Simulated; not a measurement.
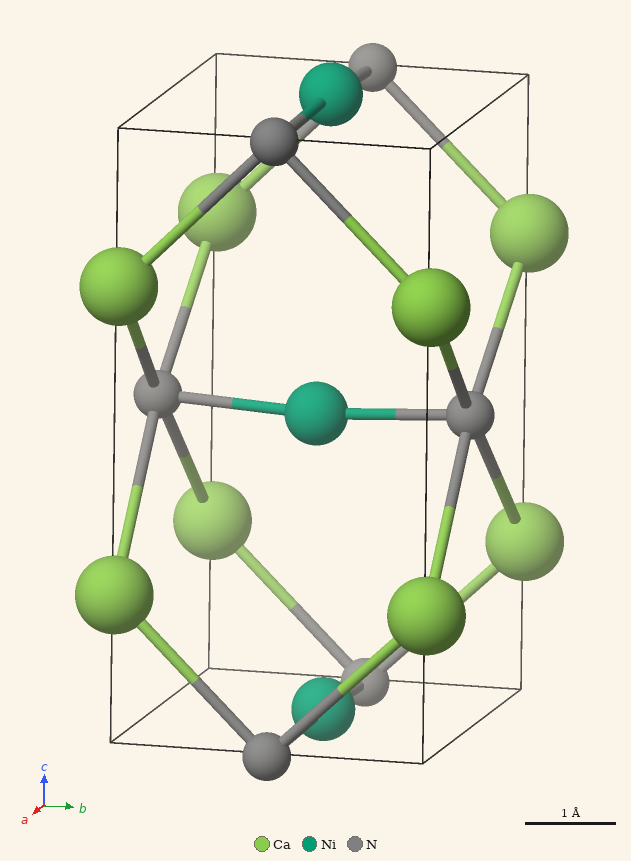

Crystal structure, ball-and-stick style, seen slightly off an axis. The wireframe shows the simulation cell.

```
CELL_PARAMETERS angstrom
3.62593 -0.01555 -0.07214
-0.01555 3.66672 0.01363
-0.14122 0.02669 7.04472
ATOMIC_POSITIONS crystal
Ca 0.01399 0.01066 0.24241
Ca 0.01466 0.01331 0.74426
Ni 0.48030 0.51801 0.00953
Ni 0.51676 0.49556 0.49388
N 0.99955 0.50056 0.99449
N 0.49415 0.98055 0.50509
```

Calculation details: DFT, PAW plane waves, HSE06; E_cut = 420 eV, k-grid 5×5×3, Gaussian smearing of 0.099 eV, collinear spins.

Describe the magnetic solution.

Answer. In the lowest state found: antiferromagnetic (within this cell). Site moments: 1 Ni +0.8 μB and 1 Ni −0.8 μB. The net spin moment of the whole cell is 0.1 μB.

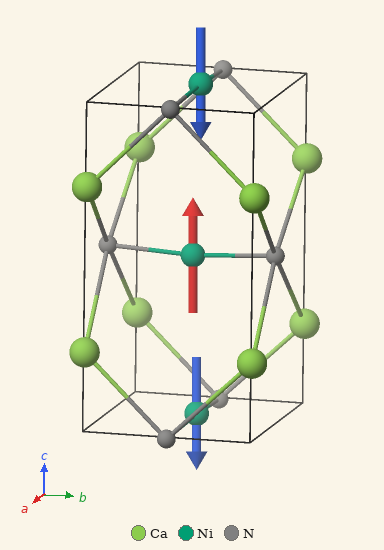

Arrows are the site magnetic moments above 0.25 μB (those induced on non-metal atoms are left out); longer means larger, and red and blue are up and down (without spin-orbit coupling the axis itself is arbitrary).

Provenance: a known structure type with the cell strained and the atoms shaken on purpose; not relaxed. The program was used for an electronic-structure calculation on it.

At this level of theory the cell isn't at rest (stretched, at -5 GPa and force components up to 1.8 eV/Å), so its distances can differ from those at equilibrium, the more so the softer the solid, and its magnetic state may change on relaxation.

Run time: the run behind this (6 atoms in its input) took 9 min of wall time on 4 threads (processor not recorded). The program was a development build.
